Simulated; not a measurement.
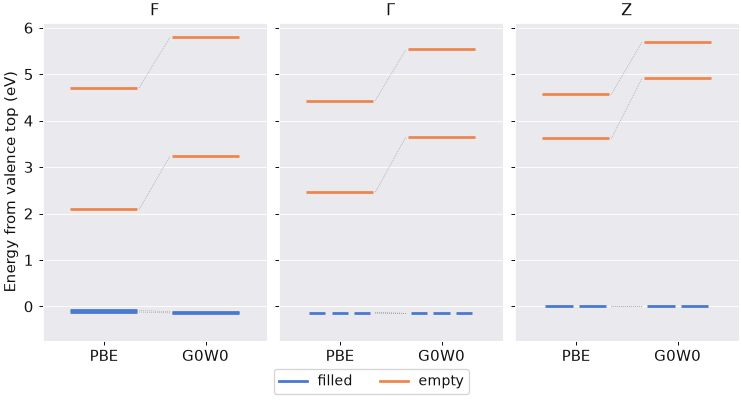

Levels at F, Γ and Z in PBE and in G0W0, each set counted from its own valence top. Degenerate partners of corrected states are drawn at the same energy. In reduced coordinates of the cell that was run, F is (0.5, 0.5, 0) and Z is (0.5, 0.5, 0.5).

System: CdI2, space group R-3m (No. 166), 3 atoms in the primitive cell, relaxed with r2SCAN+rVV10; a = 4.251 Å, c = 20.679 Å (hexagonal axes). Starting point: PBE, built-in PAW set, no spin polarisation, no spin-orbit coupling, 4×4×4 k mesh, 420 eV cutoff, fixed occupations. Many-body step: G0W0 with empty bands 321, screening cutoff 120 eV and frequency treatment contour deformation.

### What does G0W0 do to the gap?

Over the k points that were corrected, the smallest gap goes from 2.10 eV in PBE (Z to F) to 3.24 eV in G0W0 (Z to F), a change of +1.14 eV (+55 %).

### Is the correction a rigid shift of the empty levels?

Counted from the valence top, the lowest empty level moves by +1.14 eV at F, +1.19 eV at Γ and +1.29 eV at Z; over the 13 points that were corrected the shifts run from +1.14 to +1.29 eV: a spread of 0.15 eV on a mean of 1.24 eV, so one scissor shift describes this level well.

### What are the quasiparticle weights at the band edges?

The quasiparticle weight (renormalisation factor) lies between 0.76 and 0.80 for the top filled and first empty levels.

```csv
k point,PBE direct gap (eV),G0W0 direct gap (eV)
F,2.18,3.35
Γ,2.60,3.80
Z,3.62,4.91
```

The k mesh is coarse (spacing up to 0.43 Å⁻¹), so the values aren't converged. The filled d shell of Cd makes such GW gaps lie low. Spin-orbit coupling is left out, which matters for I. The cell was built by a generator and needn't be a form met in nature. Bands, cutoffs and mesh are finite, so these values aren't at the basis limit.

The run behind this (3 atoms in its input) took 7.2 min of wall time on 2 threads of Intel Xeon at 2.7 GHz, with a peak memory of 0.87 GiB. The command was `dft run input.yaml --threads 2 --pin off --max-ram 2211MiB --backend cpu --events-out ev --progress --plain --runs-dir out`. The host was shared, and the program was a development build.
